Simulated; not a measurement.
## Run report: AlIn$_{2}$N$_{3}$, band-structure calculation (part 2 of 2)

AlIn$_{2}$N$_{3}$ (P3m1, 6 atoms in the cell); DFT, HSE06, plane waves, PAW, no spin polarisation; cutoff 420 eV, 6×6×2 k-mesh, fixed occupations. The structure was built on a prototype by a generator; it need not be a known phase. The geometry comes from this level: r2SCAN.

Geometry of the input (Å; fractional positions):
```
3.3788  0.0000  0.0000
-1.6894  2.9262  0.0000
0.0000  0.0000  8.3838
Al 0.0000  0.0000  0.0036
In 0.6667  0.3333  0.6786
In 0.3333  0.6667  0.3238
N  0.6667  0.3333  0.9394
N  0.3333  0.6667  0.5792
N  0.0000  0.0000  0.2253
```

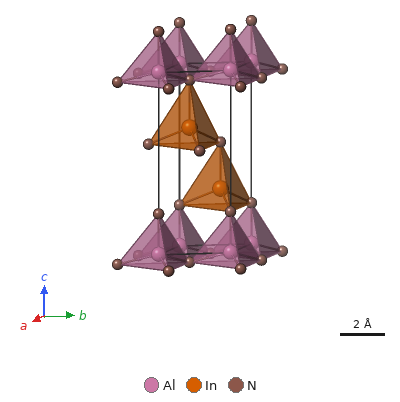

*The structure as given in the input (polyhedral view of the cell of the calculation, seen slightly off an axis; polyhedra are completed across the faces of the cell). An atom can appear more than once, as a periodic image.*

The program's output, continued
```
SCF iter   1: F=—  HF=-12894.785054 eV  |F-HF|=—  |Δ(HF+E_count)|=         —  Δρ=8.25e-3  dr2=3.81e-2  ethr=3.36e-8  ⟨swp⟩=12.6  Hψ=3164  notcnv=0
preconditioner: auto → none  [insulator: Δε(μ)=1.317 eV  Ē_g=16.382 eV  n_scr=24 (ndim 8)  ℏωp=27.1 eV  f_vac=0.000]
SCF iter   2: F=—  HF=-12894.774174 eV  |F-HF|=—  |Δ(HF+E_count)|=   1.09e-2  Δρ=3.47e-3  dr2=7.60e-3  ethr=3.36e-8  ⟨swp⟩=8.2  Hψ=2221  notcnv=0
SCF iter   3: F=—  HF=-12894.791364 eV  |F-HF|=—  |Δ(HF+E_count)|=   1.72e-2  Δρ=2.05e-3  dr2=6.70e-3  ethr=3.36e-8  ⟨swp⟩=7.7  Hψ=2174  notcnv=0  defer=1
SCF iter   4: F=—  HF=-12894.790375 eV  |F-HF|=—  |Δ(HF+E_count)|=   9.89e-4  Δρ=1.35e-3  dr2=3.28e-3  ethr=3.36e-8  ⟨swp⟩=8.0  Hψ=2127  notcnv=0
SCF iter   5: F=—  HF=-12894.789661 eV  |F-HF|=—  |Δ(HF+E_count)|=   7.14e-4  Δρ=2.52e-4  dr2=1.10e-4  ethr=3.36e-8  ⟨swp⟩=7.1  Hψ=1788  notcnv=0  defer=6
SCF iter   6: F=—  HF=-12894.789886 eV  |F-HF|=—  |Δ(HF+E_count)|=   2.25e-4  Δρ=1.84e-4  dr2=3.58e-5  ethr=3.36e-8  ⟨swp⟩=4.9  Hψ=1459  notcnv=0
SCF iter   7: F=-12894.789879 eV  HF=-12894.789879 eV  |F-HF|=1.10e-7  |Δ(HF+E_count)|=   6.92e-6  Δρ=4.82e-5  dr2=5.17e-6  ethr=3.36e-8  ⟨swp⟩=3.2  Hψ=997  notcnv=0
SCF 2 stopped early in 7 iterations: F = -12894.789879 eV  dr2 = 5.17e-6
  Residual-converged pass: ⟨swp⟩=4.0  Hψ=1190  notcnv=0  max |occ|·‖R‖ = 6.0e-6 eV (tolerance 6.7e-6 eV)  dr2=5.12e-6  dr2_onsite=3.74e-7  max |Δocc| = 0.0e0
  greatest PAW one-centre occupation: 0.986 electrons in one spin orbital (limit 2), on the In atom at site 2 (counted from 0), in its partial waves of l = 2
hybrid outer 1: dexx = +1.945e-2 eV, tail = 3.21e-5 eV
Exchange kernel: α = 0.2500, screened, ω = 0.2079 Å⁻¹, Wigner–Seitz truncation, v(0) = 1042.8075 eV·Å³, q-mesh 6×6×2, nearest image of the exchange supercell L = 16.77 Å, pair-density grid 18×18×40, without the augmentation charges, whose exchange is taken in its separable form by FFT convolution over the k-point mesh (sized by the pseudopotential files, 20×20×60 at the most), smooth part of the exact exchange by density-matrix convolution
Frozen-core exchange: fock
SCF iter   1: F=—  HF=-12894.789464 eV  |F-HF|=—  |Δ(HF+E_count)|=         —  Δρ=5.45e-5  dr2=3.38e-6  ethr=3.65e-7  ⟨swp⟩=3.3  Hψ=919  notcnv=0
preconditioner: auto → none  [insulator: Δε(μ)=1.356 eV  Ē_g=16.358 eV  n_scr=24 (ndim 8)  ℏωp=27.1 eV  f_vac=0.000]
SCF iter   2: F=—  HF=-12894.789464 eV  |F-HF|=—  |Δ(HF+E_count)|=   5.30e-8  Δρ=1.13e-5  dr2=1.12e-7  ethr=5.98e-9  ⟨swp⟩=4.4  Hψ=1303  notcnv=0
SCF iter   3: F=—  HF=-12894.789464 eV  |F-HF|=—  |Δ(HF+E_count)|=   3.42e-7  Δρ=8.41e-6  dr2=5.01e-8  ethr=1.09e-10  ⟨swp⟩=5.4  Hψ=1569  notcnv=0  defer=14
SCF iter   4: F=—  HF=-12894.789464 eV  |F-HF|=—  |Δ(HF+E_count)|=   4.44e-9  Δρ=2.61e-6  dr2=3.43e-9  ethr=9.99e-11  ⟨swp⟩=3.6  Hψ=922  notcnv=0  defer=6
SCF iter   5: F=-12894.789464 eV  HF=-12894.789464 eV  |F-HF|=1.32e-9  |Δ(HF+E_count)|=   7.78e-9  Δρ=1.68e-6  dr2=1.66e-9  ethr=6.16e-12  ⟨swp⟩=5.7  Hψ=1389  notcnv=0  defer=15
SCF 3 converged in 5 iterations: F = -12894.789464 eV  dr2 = 1.66e-9
  Residual-converged pass: ⟨swp⟩=3.0  Hψ=945  notcnv=0  max |occ|·‖R‖ = 6.3e-7 eV (tolerance 6.7e-7 eV)  dr2=1.66e-9  dr2_onsite=2.23e-10  max |Δocc| = 0.0e0
hybrid outer 2: dexx = +3.602e-7 eV, tail = 9.15e-9 eV, Δε = 3.39e-3 eV (about 7.34e-5 eV left of the loop's levels), ΔF = 7.52e-3 eV/Å (tail 6.73e-4)
NSCF: frozen V_eff on 6 k-points
hybrid SCF converged: 2 outer / 12 inner (+6 warm-up), last move |dexx| = 3.60e-7 eV, tail = 9.15e-9 eV
Stability not checked: this state was not tested for a lower state beside it, because the functional holds exact exchange (a hybrid, or Hartree-Fock), whose exchange loop this test does not read (fock_operator; see scf.lower_state_search)
Free energy (F): -12894.789464 eV
Frozen-core exchange: fock
Harris-Foulkes:  -12894.789464 eV  (|F-HF|=1.32e-9)
Internal energy: -12894.789464 eV  (E = F + TS)
E sigma→0 (E₀):  -12894.789464 eV
Fermi energy:    8.433125 eV
--- Per-component energies (eV) ---
  E_band       = -64.879942
  E_kinetic    = 906.406934
  E_local      = -3162.362761  (includes V_loc(G=0)·N_el)
  E_nonlocal   = 882.239286
  E_hartree    = 1261.112841
  E_xc         = -519.218036
  E_vxc        = -365.313274  (∫ρ·V_xc dr)
  E_exx        = -109.383517  (= α·E_x^exact, valence–valence)
  E_paw        = -9196.803895  (= ΣΔE_a)
  E_vpaw       = -629.310518  (= ΣTr[D̂ρ^β])
  E_aug_tail   = 0.000329  (compensation charges beyond the density's cutoff)
  E_ewald      = -2957.691814
  E_core_change = 0.911169  (= ΣΔE_core)
  E_smearing   = -0.000000  (= −TS)
  E_closure    = 0.000000  (closes the sum)
  Σ components = -12894.789464   (vs F -12894.789464, Δ=0.00e0)
--- Forces (eV/Å), atoms counted from 1 ---
  atom   1  Al     0.00000000     0.00000000     0.06923368
  atom   2  In     0.00000000     0.00000000    -0.03374194
  atom   3  In    -0.00000000     0.00000000    -0.08897637
  atom   4  N      0.00000000    -0.00000000    -0.14261391
  atom   5  N      0.00000000    -0.00000000     0.05315959
  atom   6  N      0.00000000    -0.00000000     0.14291682
  max |Σ_I F_I| component: 2.21e-5 eV/Å
--- Stress (GPa, compression-positive) ---
       -1.038983       0.000000       0.000000
        0.000000      -1.038983      -0.000000
        0.000000      -0.000000      -1.566106
  P = ⅓ Tr σ = -1.2147 GPa (-12.147 kbar)
--- Band table (eV; the first three rows and the last of 14) ---
  k-point 0: bands = ["-8.0724", "-8.0314", "-7.3752", "-6.4787", "-6.4787", "-6.3572", "-6.3572", "-6.0610", "-6.0610", "-5.9430", "-5.9430", "-5.7788", "-5.2559", "2.7229", "3.4236", "6.8350", "6.8350", "7.9065", "7.9065", "7.9669", "8.4331", "8.4331", "9.7892", "13.2352", "13.3428", "16.5589", "17.5657"]
  k-point 1: bands = ["-8.0482", "-8.0316", "-7.3209", "-6.4787", "-6.4787", "-6.3571", "-6.3571", "-6.2250", "-6.0608", "-6.0608", "-5.9432", "-5.9432", "-4.7910", "1.7037", "5.3126", "6.3683", "6.8195", "6.8195", "8.0003", "8.0003", "8.3503", "8.3503", "11.2430", "11.8538", "13.8383", "16.6888", "17.7018"]
  k-point 2: bands = ["-8.0490", "-7.9820", "-7.3340", "-6.4049", "-6.3808", "-6.2758", "-6.2319", "-6.1097", "-6.0652", "-6.0057", "-5.9428", "-5.4967", "-4.9430", "2.8708", "3.6238", "5.6471", "6.5266", "6.5452", "6.8159", "7.6342", "7.8904", "8.1071", "11.3005", "13.7464", "14.5338", "16.6398", "17.0666"]
  k-point 13: bands = ["-8.1656", "-7.9764", "-6.9454", "-6.3541", "-6.2164", "-6.1972", "-6.1290", "-6.0521", "-6.0106", "-6.0087", "-5.1495", "-3.8612", "-3.5744", "2.8017", "2.8998", "3.0431", "4.7028", "5.0479", "5.1105", "5.8704", "6.0269", "6.3463", "14.2738", "15.1425", "15.5433", "15.8585", "16.0366"]
```

File bands.tsv
```
# k_distance	band_0	band_1	band_2	band_3	band_4	band_5	band_6	band_7	band_8	band_9	band_10	band_11	band_12	band_13	band_14	band_15	band_16	band_17	band_18	band_19	band_20	band_21	band_22	band_23	band_24	band_25	band_26
# fermi_ev = 8.433125
# lock_threshold_ev = 1e-6
# [0, 0, 0] at k_distance = 0.000000
# [0.5, 0, 0] at k_distance = 1.073620
# [0.3333333333, 0.3333333333, 0] at k_distance = 1.693475
# [0, 0, 0.5] at k_distance = 2.988580
# [0.5, 0, 0.5] at k_distance = 4.062200
# [0.3333333333, 0.3333333333, 0.5] at k_distance = 4.682055
# levels_relative_to = fermi_ev
# free_energy_ev = -12894.789464
# largest_residual_norms_ev = 2.002e-4 1.958e-4 2.650e-4 3.631e-4 4.009e-4 4.300e-4 4.411e-4 2.738e-4 2.923e-4 3.279e-4 2.613e-4 3.008e-4 2.227e-4 3.572e-4 5.675e-4 6.865e-4 8.669e-4 1.031e-3 8.074e-4 9.879e-4 8.713e-4 1.099e-3 7.610e-4 1.426e-3 7.255e-4 1.678e-3 1.365e-3
0.000000	-16.505553	-16.464543	-15.808352	-14.911784	-14.911784	-14.790300	-14.790300	-14.494123	-14.494123	-14.376141	-14.376141	-14.211972	-13.688993	-5.710203	-5.009487	-1.598160	-1.598160	-0.526662	-0.526662	-0.466218	0.000000	0.000000	1.356121	4.802058	4.909709	8.125783	9.132599
1.073620	-16.616079	-16.434717	-15.435885	-14.766706	-14.713096	-14.688801	-14.532448	-14.459958	-14.400637	-14.289132	-13.659243	-12.685666	-12.352035	-6.065744	-5.947821	-5.598339	-2.858027	-2.746607	-2.383733	-2.130019	-1.536179	-1.249812	3.661958	5.712439	6.314251	7.106675	7.550066
1.693475	-16.598582	-16.409807	-15.372152	-14.787498	-14.664671	-14.627904	-14.562206	-14.488884	-14.441552	-14.439789	-13.575788	-12.298330	-12.005874	-5.482357	-5.314934	-5.223424	-4.208605	-4.054296	-3.894124	-2.082225	-1.970228	-1.488135	5.548328	5.964839	6.234340	7.851842	8.016253
2.988580	-16.481347	-16.464738	-15.754023	-14.911847	-14.911847	-14.790274	-14.790274	-14.658120	-14.493882	-14.493882	-14.376324	-14.376324	-13.224095	-6.729428	-3.120554	-2.064780	-1.613625	-1.613625	-0.432869	-0.432869	-0.082866	-0.082866	2.809835	3.420689	5.405161	8.255695	9.268714
4.062200	-16.616239	-16.438065	-15.428508	-14.773842	-14.712004	-14.675225	-14.533509	-14.458678	-14.400695	-14.289240	-13.677149	-12.660084	-12.378862	-6.542307	-5.309362	-5.276756	-3.456053	-3.163769	-2.592849	-1.992426	-1.206502	-0.933358	4.542703	4.777811	5.267897	7.849041	8.100825
4.682055	-16.598757	-16.409542	-15.378541	-14.787245	-14.649548	-14.630324	-14.562125	-14.485221	-14.443772	-14.441814	-13.582652	-12.294343	-12.007509	-5.631393	-5.533369	-5.390050	-3.730321	-3.385224	-3.322652	-2.562743	-2.406208	-2.086800	5.840660	6.709360	7.110164	7.425325	7.603508
```

File rho_z.tsv
```
# z_ang	rho[e/angstrom^3]
# format = dft-planar-average/11
# lattice	3.378848117	0.000000000	0.000000000
# lattice	-1.689424059	2.926168305	0.000000000
# lattice	0.000000000	0.000000000	8.383757154
# sites	6
# site	13	0.000000000	0.000000000	0.030463601
# site	49	1.689424059	0.975389435	5.689306884
# site	49	0.000000000	1.950778870	2.714971656
# site	7	1.689424059	0.975389435	7.875879985
# site	7	0.000000000	1.950778870	4.855935437
# site	7	0.000000000	0.000000000	1.888774613
0.000000	3.625257e-1
0.139729	2.667806e-1
0.279459	1.969413e-1
0.419188	1.529021e-1
0.558917	1.317686e-1
0.698646	1.289008e-1
0.838376	1.400251e-1
0.978105	1.639790e-1
1.117834	2.040110e-1
1.257564	2.654976e-1
1.397293	3.527493e-1
1.537022	4.585263e-1
1.676751	5.595100e-1
1.816481	6.423448e-1
1.956210	7.206326e-1
2.095939	8.126676e-1
2.235669	9.284508e-1
2.375398	1.070895e0
2.515127	1.212999e0
2.654856	1.286140e0
2.794586	1.228301e0
2.934315	1.039898e0
3.074044	7.810009e-1
3.213774	5.268482e-1
3.353503	3.303793e-1
3.493232	2.095343e-1
3.632961	1.522733e-1
3.772691	1.355880e-1
3.912420	1.442783e-1
4.052149	1.746274e-1
4.191879	2.286013e-1
4.331608	3.100062e-1
4.471337	4.153814e-1
4.611066	5.252376e-1
4.750796	6.208926e-1
4.890525	7.031118e-1
5.030254	7.864170e-1
5.169984	8.888477e-1
5.309713	1.022127e0
5.449442	1.170200e0
5.589171	1.272389e0
5.728901	1.257011e0
5.868630	1.103647e0
6.008359	8.587576e-1
6.148089	5.980254e-1
6.287818	3.828741e-1
6.427547	2.410667e-1
6.567276	1.674804e-1
6.707006	1.399468e-1
6.846735	1.398525e-1
6.986464	1.600122e-1
7.126194	2.006551e-1
7.265923	2.650529e-1
7.405652	3.549562e-1
7.545381	4.580045e-1
7.685111	5.472902e-1
7.824840	6.021548e-1
7.964569	6.109202e-1
8.104299	5.649891e-1
8.244028	4.722236e-1
```

File v_z.tsv
```
# z_ang	v_es[eV]	v_tot[eV]
# format = dft-planar-average/11
# xc	hse06
# density_cutoff_ev	1680
# datasets	Al=:simpson_from_first_knot:soft:fock:shift=0	In=:simpson_from_first_knot:soft:fock:shift=0	N=:simpson_from_first_knot:soft:fock:shift=0
# lattice	3.378848117	0.000000000	0.000000000
# lattice	-1.689424059	2.926168305	0.000000000
# lattice	0.000000000	0.000000000	8.383757154
# sites	6
# site	13	0.000000000	0.000000000	0.030463601
# site	49	1.689424059	0.975389435	5.689306884
# site	49	0.000000000	1.950778870	2.714971656
# site	7	1.689424059	0.975389435	7.875879985
# site	7	0.000000000	1.950778870	4.855935437
# site	7	0.000000000	0.000000000	1.888774613
0.000000	3.598645e0	-5.982882e0
0.139729	4.978866e0	-4.057584e0
0.279459	5.763829e0	-2.598981e0
0.419188	6.281162e0	-1.365549e0
0.558917	7.071548e0	-4.316177e-3
0.698646	8.259062e0	1.397049e0
0.838376	9.667213e0	2.876512e0
0.978105	1.083208e1	3.954976e0
1.117834	1.140117e1	4.242238e0
1.257564	1.096860e1	3.403210e0
1.397293	9.440251e0	1.372507e0
1.537022	7.196931e0	-1.393385e0
1.676751	4.716055e0	-4.412116e0
1.816481	2.274291e0	-7.365551e0
1.956210	1.564394e-1	-1.003491e1
2.095939	-1.247294e0	-1.197863e1
2.235669	-1.805760e0	-1.298333e1
2.375398	-1.727371e0	-1.314794e1
2.515127	-1.400021e0	-1.284600e1
2.654856	-1.204550e0	-1.245485e1
2.794586	-1.042615e0	-1.193244e1
2.934315	-4.968538e-1	-1.083845e1
3.074044	5.698295e-1	-9.045011e0
3.213774	2.212063e0	-6.499106e0
3.353503	4.324458e0	-3.440444e0
3.493232	6.659052e0	-2.582616e-1
3.632961	8.794100e0	2.269403e0
3.772691	1.033689e1	3.723331e0
3.912420	1.124329e1	4.614213e0
4.052149	1.165506e1	4.853283e0
4.191879	1.127829e1	4.035661e0
4.331608	9.856522e0	2.048133e0
4.471337	7.676631e0	-7.239867e-1
4.611066	5.223519e0	-3.749065e0
4.750796	2.809012e0	-6.705030e0
4.890525	6.299231e-1	-9.423589e0
5.030254	-9.574249e-1	-1.156082e1
5.169984	-1.730508e0	-1.280062e1
5.309713	-1.812426e0	-1.317981e1
5.449442	-1.547183e0	-1.299114e1
5.589171	-1.342878e0	-1.265326e1
5.728901	-1.245821e0	-1.224381e1
5.868630	-8.454072e-1	-1.136515e1
6.008359	5.738391e-2	-9.799782e0
6.148089	1.523542e0	-7.504871e0
6.287818	3.501698e0	-4.610428e0
6.427547	5.772151e0	-1.495374e0
6.567276	7.965802e0	1.242693e0
6.707006	9.636489e0	2.917517e0
6.846735	1.063741e1	3.847186e0
6.986464	1.111029e1	4.238487e0
7.126194	1.100638e1	3.789108e0
7.265923	9.931911e0	2.216288e0
7.405652	7.815709e0	-4.526897e-1
7.545381	5.047604e0	-3.695786e0
7.685111	2.292898e0	-6.857167e0
7.824840	3.748897e-1	-9.143079e0
7.964569	-2.237789e-1	-1.008104e1
8.104299	4.421087e-1	-9.571645e0
8.244028	1.913606e0	-7.998429e0
```

Results in brief

- outcome: converged
- space group (tolerance 0.01 Å): P3m1 (156)
- electrons treated: 44
- free energy: −12894.7895 eV
- Fermi energy: 8.433 eV
- gap on the k-point mesh: 1.36 eV
- pressure: −1.21 GPa
- largest force (length of the vector): 0.143 eV/Å
- hardware: 4 threads of Arm Neoverse V1, 24 GiB of memory available, shared host
- wall time: 50 s (CPU time 3 min)
- peak memory: 1.5 GiB

The program warns: the exchange loop's threshold is looser than advised for the stress; the SCF threshold is looser than advised for the printed stress.
